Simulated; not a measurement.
# What a change does: band-structure calculation on BeH$_{2}$

System: BeH$_{2}$ (24 atoms in the cell).
Method of run 1: DFT r2SCAN, scalar-relativistic, plane waves, PAW, no spin polarisation.

The structure was made by a generator, so it may or may not be a known phase. Text and figures count atoms from 1; the logs count them from 0 in places.

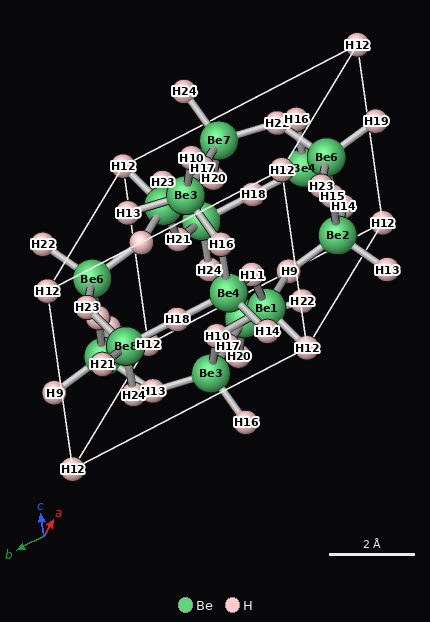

Fig. 1: The structure as given in the input (ball-and-stick view of the cell of the calculation, seen at an oblique angle; bonded neighbours outside the cell are drawn too; atoms are numbered from 1 in the order of the input).

## The input, run 1
```yaml
crystal:
  lattice:
    - [-3.6481373931, 3.6481373931, 3.6481373931]
    - [3.6481373931, -3.6481373931, 3.6481373931]
    - [3.6481373931, 3.6481373931, -3.6481373931]
  atoms:
    - { symbol: Be, position: [0.219504437, 0.219504437, 0.219504437] }
    - { symbol: Be, position: [0.5, 0.0, 0.280495563] }
    - { symbol: Be, position: [0.280495563, 0.5, 0.0] }
    - { symbol: Be, position: [0.0, 0.280495563, 0.5] }
    - { symbol: Be, position: [0.780495563, 0.780495563, 0.780495563] }
    - { symbol: Be, position: [0.5, 0.0, 0.719504437] }
    - { symbol: Be, position: [0.719504437, 0.5, 0.0] }
    - { symbol: Be, position: [0.0, 0.719504437, 0.5] }
    - { symbol: H, position: [0.445044356, 0.195044356, 0.25] }
    - { symbol: H, position: [0.25, 0.445044356, 0.195044356] }
    - { symbol: H, position: [0.195044356, 0.25, 0.445044356] }
    - { symbol: H, position: [0.0, 0.0, 0.0] }
    - { symbol: H, position: [0.304955644, 0.75, 0.054955644] }
    - { symbol: H, position: [0.75, 0.054955644, 0.304955644] }
    - { symbol: H, position: [0.5, 0.0, 0.5] }
    - { symbol: H, position: [0.054955644, 0.304955644, 0.75] }
    - { symbol: H, position: [0.5, 0.5, 0.0] }
    - { symbol: H, position: [0.0, 0.5, 0.5] }
    - { symbol: H, position: [0.554955644, 0.804955644, 0.75] }
    - { symbol: H, position: [0.75, 0.554955644, 0.804955644] }
    - { symbol: H, position: [0.804955644, 0.75, 0.554955644] }
    - { symbol: H, position: [0.695044356, 0.25, 0.945044356] }
    - { symbol: H, position: [0.25, 0.945044356, 0.695044356] }
    - { symbol: H, position: [0.945044356, 0.695044356, 0.25] }
basis:
  ecutwfc: 500
kpoints:
  mp_grid: { grid: [6, 6, 6] }
  band_path:
    path:
      - [[0.0, 0.0, 0.0], [0.5, -0.5, 0.5], [0.0, 0.0, 0.5], [0.0, 0.0, 0.0], [0.25, 0.25, 0.25], [0.5, -0.5, 0.5]]
      - [[0.25, 0.25, 0.25], [0.0, 0.0, 0.5]]
    npoints: 10
hamiltonian:
  xc: r2scan
scf:
  occupations: { method: gaussian, width: 0.02 }
  n_extra_bands: 60
output:
  forces: true
  stress: true
  eigenvalues: true
  populations: true
  dos: { projected: true, de: 0.02, nscf_kmesh: { grid: [9, 9, 9] } }
  bader: false
  write_density: true
  write_potential: true
  elf: true
  volumetric_format: npy
```

Launched with:
```bash
dft run input.yaml --threads 1 --pin off --max-ram 2560MiB --backend cpu --events-out ev --progress --plain --runs-dir out
```

Hardware: 1 thread of AMD EPYC (Zen 4), 16 GiB of memory available, shared host.

## Output, shortened to warnings, some set-up lines, iterations and results (run 1)
```
Basis set: ecut = 500 eV, 4921 PW (Γ), exchange–correlation on 192×192×192 points (64 copies of the dense FFT grid, shifted against one another)
Symmetry: 24 space group operations
k-points: 18 of 216
Initial density: superposition of atomic densities (neutral atoms: chi_scale 0, normalization atom), corrected by the library's trained network
[...]
SCF iter   1: F=—  HF=-1003.207726 eV  |F-HF|=—  |Δ(HF+E_count)|=         —  Δρ=4.74e-3  dr2=4.37e-2  dr2_τ=2.40e-1  ethr=1.77e-3  ⟨swp⟩=5.6  Hψ=6555  notcnv=0  defer=386
SCF iter   2: F=—  HF=-1003.218237 eV  |F-HF|=—  |Δ(HF+E_count)|=   1.05e-2  Δρ=3.58e-3  dr2=2.25e-2  dr2_τ=2.31e-4  ethr=1.37e-4  ⟨swp⟩=2.0  Hψ=1975  notcnv=0  defer=977
SCF iter   3: F=—  HF=-1003.221808 eV  |F-HF|=—  |Δ(HF+E_count)|=   3.57e-3  Δρ=1.54e-3  dr2=3.46e-3  dr2_τ=1.77e-4  ethr=7.03e-5  ⟨swp⟩=2.0  Hψ=782  notcnv=0  defer=977
SCF iter   4: F=—  HF=-1003.223616 eV  |F-HF|=—  |Δ(HF+E_count)|=   1.81e-3  Δρ=4.65e-4  dr2=2.91e-4  dr2_τ=8.66e-6  ethr=1.08e-5  ⟨swp⟩=2.9  Hψ=775  notcnv=0  defer=977
SCF iter   5: F=—  HF=-1003.223656 eV  |F-HF|=—  |Δ(HF+E_count)|=   3.92e-5  Δρ=9.88e-5  dr2=1.43e-5  dr2_τ=3.41e-7  ethr=9.08e-7  ⟨swp⟩=2.1  Hψ=617  notcnv=0  defer=977
SCF iter   6: F=—  HF=-1003.223634 eV  |F-HF|=—  |Δ(HF+E_count)|=   2.12e-5  Δρ=3.38e-5  dr2=1.71e-6  dr2_τ=2.55e-8  ethr=4.47e-8  ⟨swp⟩=2.9  Hψ=612  notcnv=0  defer=977
SCF iter   7: F=-1003.223635 eV  HF=-1003.223635 eV  |F-HF|=1.13e-8  |Δ(HF+E_count)|=   6.30e-7  Δρ=4.00e-6  dr2=2.45e-8  dr2_τ=2.81e-10  ethr=3.13e-10  ⟨swp⟩=14.1  Hψ=10423  …
SCF 1 converged in 7 iterations: F = -1003.223635 eV  dr2 = 2.45e-8
NSCF: frozen V_eff on 62 k-points
NSCF: frozen V_eff on 45 k-points
SCF converged after 7 iterations
Free energy (F): -1003.223635 eV
Harris-Foulkes:  -1003.223635 eV  (|F-HF|=1.13e-8)
Internal energy: -1003.223635 eV  (E = F + TS)
E sigma→0 (E₀):  -1003.223635 eV
Fermi energy:    0.705303 eV
--- Per-component energies (eV) ---
  E_band       = -137.457985
  E_kinetic    = 381.766157
  E_local      = -372.270564  (includes V_loc(G=0)·N_el)
  E_nonlocal   = 61.211931
  E_hartree    = 87.415471
  E_xc         = -294.211834
  E_vxc        = -376.253020  (∫ρ·V_xc dr)
  E_paw        = -496.640187  (= ΣΔE_a)
  E_vpaw       = -22.942132  (= ΣTr[D̂ρ^β])
  E_aug_tail   = -0.007640  (compensation charges beyond the density's cutoff)
  E_vtau       = 16.207657  (kinetic-family band-sum trace: ∫τ·v_τ [+ j·A + Jᵃ·Aᵃ] dr)
  E_ewald      = -370.390752
  E_core_change = -0.096216  (= ΣΔE_core)
  E_smearing   = -0.000000  (= −TS)
  E_closure    = 0.000000  (closes the sum)
  Σ components = -1003.223635   (vs F -1003.223635, Δ=0.00e0)
--- Forces (eV/Å), atoms counted from 1 ---
  atom   1  Be     0.00953631     0.00953631     0.00953631
  atom   2  Be    -0.00953631    -0.00953631     0.00953631
  atom   3  Be     0.00953631    -0.00953631    -0.00953631
  atom   4  Be    -0.00953631     0.00953631    -0.00953631
  atom   5  Be    -0.00953631    -0.00953631    -0.00953631
  atom   6  Be     0.00953631     0.00953631    -0.00953631
  atom   7  Be    -0.00953631     0.00953631     0.00953631
  atom   8  Be     0.00953631    -0.00953631     0.00953631
  atom   9  H     -0.00000000     0.00000000    -0.02887698
  atom  10  H     -0.02887698    -0.00000000     0.00000000
  atom  11  H      0.00000000    -0.02887698     0.00000000
  atom  12  H      0.00000000    -0.00000000    -0.00000000
  atom  13  H     -0.00000000     0.02887698     0.00000000
  atom  14  H      0.02887698    -0.00000000     0.00000000
  atom  15  H      0.00000000    -0.00000000     0.00000000
  atom  16  H      0.00000000     0.00000000     0.02887698
  atom  17  H      0.00000000    -0.00000000     0.00000000
  atom  18  H      0.00000000    -0.00000000    -0.00000000
  atom  19  H     -0.00000000     0.00000000     0.02887698
  atom  20  H      0.02887698     0.00000000    -0.00000000
  atom  21  H     -0.00000000     0.02887698    -0.00000000
  atom  22  H      0.00000000    -0.02887698    -0.00000000
  atom  23  H     -0.02887698    -0.00000000    -0.00000000
  atom  24  H      0.00000000     0.00000000    -0.02887698
  max |Σ_I F_I| component: 2.08e-17 eV/Å
--- Stress (GPa, compression-positive) ---
       -0.873556       0.000000       0.000000
        0.000000      -0.873556       0.000000
        0.000000       0.000000      -0.873556
[...]
```

For run 2 the input was changed thus:
```diff
-  ecutwfc: 500
+  ecutwfc: 420
-  xc: r2scan
+  xc: pbe
```

How does run 2 compare with run 1?

The total energies belong to different methods, so their difference says nothing on which is more stable or more accurate. The gap on the mesh goes from 5.62 to 5.10 eV. The pressure goes from −0.87 to 0.01 GPa. The largest force goes from 0.029 to 0.003 eV/Å. The functional changes from r2SCAN to PBE. The SCF takes 6 iterations against 7. The plane waves at Γ go from 4921 to 3805. On the same kind of shared host run 2 took about 0.63 times as long.

## Output, shortened to warnings, some set-up lines, iterations and results (run 2)
```
Basis set: ecut = 420 eV, 3805 PW (Γ), exchange–correlation on 90×90×90 points (8 copies of the dense FFT grid, shifted against one another)
Symmetry: 24 space group operations
k-points: 18 of 216
Initial density: superposition of atomic densities (neutral atoms: chi_scale 0, normalization atom), corrected by the library's trained network
[...]
SCF iter   1: F=—  HF=-996.485889 eV  |F-HF|=—  |Δ(HF+E_count)|=         —  Δρ=2.75e-3  dr2=1.60e-2  ethr=1.77e-3  ⟨swp⟩=6.5  Hψ=7170  notcnv=0  defer=178
SCF iter   2: F=—  HF=-996.484196 eV  |F-HF|=—  |Δ(HF+E_count)|=   1.69e-3  Δρ=1.22e-3  dr2=2.90e-3  ethr=5.01e-5  ⟨swp⟩=2.0  Hψ=1687  notcnv=0  defer=977
SCF iter   3: F=—  HF=-996.485494 eV  |F-HF|=—  |Δ(HF+E_count)|=   1.30e-3  Δρ=2.43e-4  dr2=7.25e-5  ethr=9.08e-6  ⟨swp⟩=2.0  Hψ=775  notcnv=0  defer=977
SCF iter   4: F=—  HF=-996.485648 eV  |F-HF|=—  |Δ(HF+E_count)|=   1.54e-4  Δρ=1.94e-5  dr2=4.96e-7  ethr=2.27e-7  ⟨swp⟩=2.0  Hψ=669  notcnv=0  defer=977
SCF iter   5: F=-996.485649 eV  HF=-996.485649 eV  |F-HF|=6.94e-8  |Δ(HF+E_count)|=   1.07e-6  Δρ=3.87e-6  dr2=2.05e-8  ethr=1.55e-9  ⟨swp⟩=2.0  Hψ=679  notcnv=0  defer=977
SCF iter   6: F=-996.485649 eV  HF=-996.485649 eV  |F-HF|=5.07e-10  |Δ(HF+E_count)|=   7.88e-8  Δρ=5.31e-7  dr2=3.81e-10  ethr=6.42e-11  ⟨swp⟩=12.2  Hψ=9095  notcnv=0
SCF 1 converged in 6 iterations: F = -996.485649 eV  dr2 = 3.81e-10
NSCF: frozen V_eff on 62 k-points
NSCF: frozen V_eff on 45 k-points
SCF converged after 6 iterations
Free energy (F): -996.485649 eV
Harris-Foulkes:  -996.485649 eV  (|F-HF|=5.07e-10)
Internal energy: -996.485649 eV  (E = F + TS)
E sigma→0 (E₀):  -996.485649 eV
Fermi energy:    0.757424 eV
--- Per-component energies (eV) ---
  E_band       = -125.166164
  E_kinetic    = 380.504948
  E_local      = -372.352167  (includes V_loc(G=0)·N_el)
  E_nonlocal   = 63.044928
  E_hartree    = 86.306199
  E_xc         = -297.934634
  E_vxc        = -346.128297  (∫ρ·V_xc dr)
  E_paw        = -485.643140  (= ΣΔE_a)
  E_vpaw       = -22.827043  (= ΣTr[D̂ρ^β])
  E_aug_tail   = -0.021030  (compensation charges beyond the density's cutoff)
  E_ewald      = -370.390752
  E_smearing   = -0.000000  (= −TS)
  E_closure    = -0.000000  (closes the sum)
  Σ components = -996.485649   (vs F -996.485649, Δ=0.00e0)
--- Forces (eV/Å), atoms counted from 1 ---
  atom   1  Be     0.00066441     0.00066441     0.00066441
  atom   2  Be    -0.00066441    -0.00066441     0.00066441
  atom   3  Be     0.00066441    -0.00066441    -0.00066441
  atom   4  Be    -0.00066441     0.00066441    -0.00066441
  atom   5  Be    -0.00066441    -0.00066441    -0.00066441
  atom   6  Be     0.00066441     0.00066441    -0.00066441
  atom   7  Be    -0.00066441     0.00066441     0.00066441
  atom   8  Be     0.00066441    -0.00066441     0.00066441
  atom   9  H      0.00000000     0.00000000    -0.00257684
  atom  10  H     -0.00257684    -0.00000000     0.00000000
  atom  11  H      0.00000000    -0.00257684     0.00000000
  atom  12  H      0.00000000    -0.00000000     0.00000000
  atom  13  H     -0.00000000     0.00257684     0.00000000
  atom  14  H      0.00257684     0.00000000     0.00000000
  atom  15  H      0.00000000    -0.00000000     0.00000000
  atom  16  H     -0.00000000    -0.00000000     0.00257684
  atom  17  H      0.00000000    -0.00000000    -0.00000000
  atom  18  H      0.00000000    -0.00000000    -0.00000000
  atom  19  H      0.00000000     0.00000000     0.00257684
  atom  20  H      0.00257684     0.00000000    -0.00000000
  atom  21  H     -0.00000000     0.00257684    -0.00000000
  atom  22  H      0.00000000    -0.00257684    -0.00000000
  atom  23  H     -0.00257684     0.00000000    -0.00000000
  atom  24  H      0.00000000     0.00000000    -0.00257684
  max |Σ_I F_I| component: 1.86e-17 eV/Å
--- Stress (GPa, compression-positive) ---
        0.013405       0.000000      -0.000000
        0.000000       0.013405      -0.000000
       -0.000000       0.000000       0.013405
  P = ⅓ Tr σ = 0.0134 GPa (0.134 kbar)
--- Löwdin populations: 24 sites ---
  site symbol       q [e]
     0     Be      0.5159
[...]
```

## The two runs side by side

```tsv
quantity	run 1	run 2
outcome	converged	converged
free energy per atom (eV)	−41.8010	−41.5202
gap on the mesh (eV)	5.62	5.10
pressure (GPa)	−0.87	0.01
largest force (eV/Å)	0.029	0.003
SCF iterations	7	6
irreducible k-points	18	18
plane waves at Γ	4921	3805
wall time (shared host)	51 s	32 s
```
